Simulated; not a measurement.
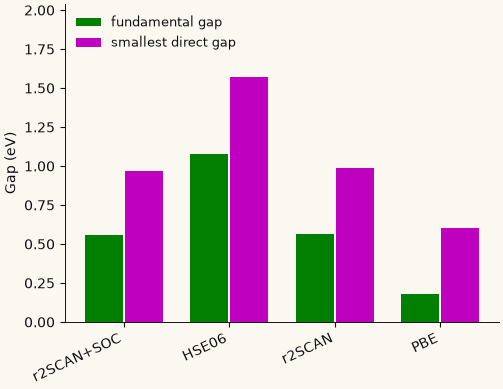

Gaps of YN, space group R-3m, 2 atoms in the cell, rocksalt type, epitaxial (111) strain +1.0%, at several levels of theory on one cell (plane waves and PAW; edges over the mesh and the special points).

**How does the gap depend on the level, and does its kind change?**

In rising order: PBE 0.18 eV, r2SCAN+SOC 0.56 eV, r2SCAN 0.56 eV and HSE06 1.07 eV. It is indirect at every level.

Timing: 4 timed runs behind this took 1.2 to 23 s of wall time each, on 2 threads of AMD EPYC 7R13 (Zen 3), plus one NVIDIA H100 GPU for 2 of the runs. Shared hosts; development build.
